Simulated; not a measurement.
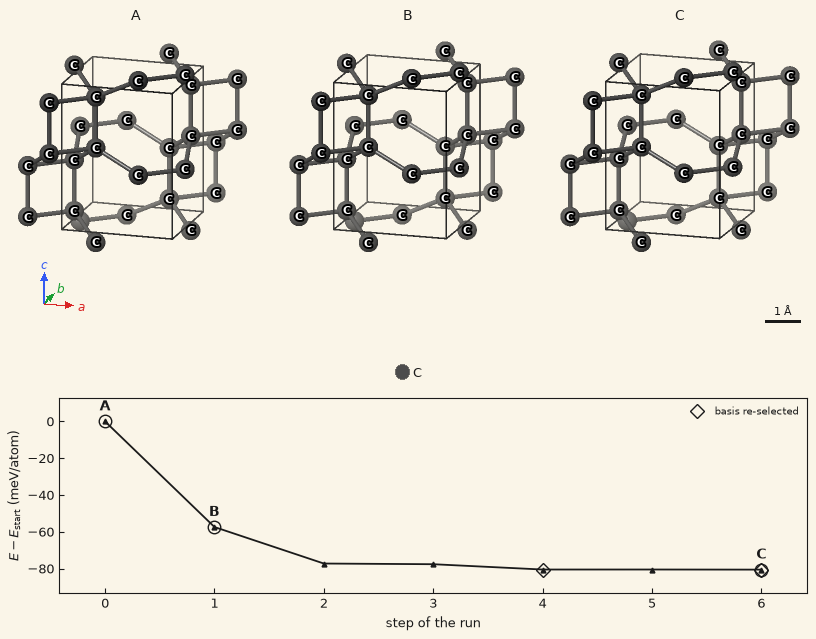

Frames of a relaxation of a crystal of C (a generated structure, set up in Cmcm) (coarse preliminary run), marked on the history of the run. A ball-and-stick model of the cell of the calculation, seen slightly off an axis.

Method: DFT PBE, scalar-relativistic, plane waves, PAW. Settings: plane-wave cutoff 420 eV; k-point mesh 6 × 6 × 4; occupations gaussian; smearing width 0.1 eV; no spin polarisation; cell and atoms relaxed; force threshold 0.04 eV/Å; at most 70 steps.

Question: Describe the path.

Answer: The largest moves relative to the cell, 0.041 Å, are those of C atoms. The drawn cell changes as follows: a = b 3.405 → 3.471 Å (+1.9 %), c 4.342 → 4.413 Å (+1.6 %), γ 94.5° → 91.4°; the volume changes by +5.9 %. Among the contacts that change: C–C 1.522 → 1.594 Å, C–C 1.494 → 1.554 Å, C–C 1.543 → 1.498 Å, C–C 1.521 → 1.564 Å. Among the angles between lasting bonds that change: C–C–C 120.8° → 123.7°. The space group stays Cmcm (No. 63). After 4 accepted moves (6 points after the start) the energy has fallen by 80.5 meV per atom. The largest force component goes from 2.1 to 0.0029 eV/Å. Pressure: 25.01 GPa at the start and 0.07 GPa at the end. The SCF was repeated twice at an unchanged geometry on a basis and grid sized afresh for the cell, which shifted the energy by 2.9 meV per atom at most. The run took 56 s on 1 thread of Intel(R) Xeon(R) Processor @ 2.50GHz (Skylake/Cascade Lake), on a shared host, peak memory 0.35 GiB. Energy changes below include the shifts from bases selected anew. From step 0 to 1: C atoms move most (0.02 Å), volume +3.6 %, energy −57.4 meV per atom. From step 1 to 6: C atoms move most (0.02 Å), volume +2.2 %, energy −23.1 meV per atom.

```tsv
step	E − E(0), meV/atom	largest force component, eV/Å	pressure, GPa	volume, Å³/atom	note
0	0.00	2.0802	25.01	6.275	
1	-57.38	1.0973	9.78	6.501	
2	-77.22	0.1669	0.70	6.625	
3	-77.59	0.0090	0.17	6.630	
4	-80.48	0.0144	0.77	6.630	same geometry, new basis
5	-80.47	0.0028	0.06	6.645	
6	-80.53	0.0029	0.07	6.645	same geometry, new basis
```
